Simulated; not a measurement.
Consider BiPd.

```
CELL_PARAMETERS angstrom
1.94836 3.37466 0.00000
-3.89672 0.00000 0.00000
0.00000 0.00000 10.17845
ATOMIC_POSITIONS crystal
Bi 0.00000 0.00000 0.00000
Pd 0.33333 0.66667 0.16667
Bi 0.66667 0.33333 0.33333
Pd 0.00000 0.00000 0.50000
Bi 0.33333 0.66667 0.66667
Pd 0.66667 0.33333 0.83333
```

Space group R-3m; a generated structure, not necessarily the stable one; computed without spin polarisation.

Theory: DFT PBEsol, scalar-relativistic, plane waves, PAW.

Q: What can the converged valence pseudo-density and electron localisation function tell about the bonding?

A: Bi–Pd (2.82 Å): ρ at the midpoint is about 0.32 e/Å³; the ELF is about 0.30 at the midpoint; no shared electron pair shows on this line.

Q: Does the calculation give a band gap?

A: It has no gap at the Fermi level at this level of theory.

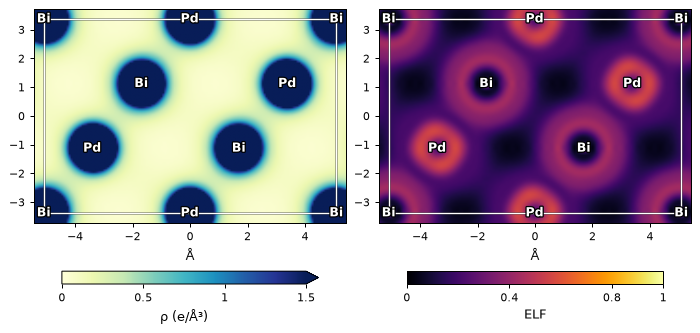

Computed valence pseudo-density and electron localisation function on the (110) plane of the conventional cell, in this order. 

Timing: a run of the PBEsol cell relaxation behind this (6 atoms in its input) took 5.2 min on one thread of Intel Xeon Platinum 8488C (Sapphire Rapids). The host was shared with other jobs. The program was a development build.
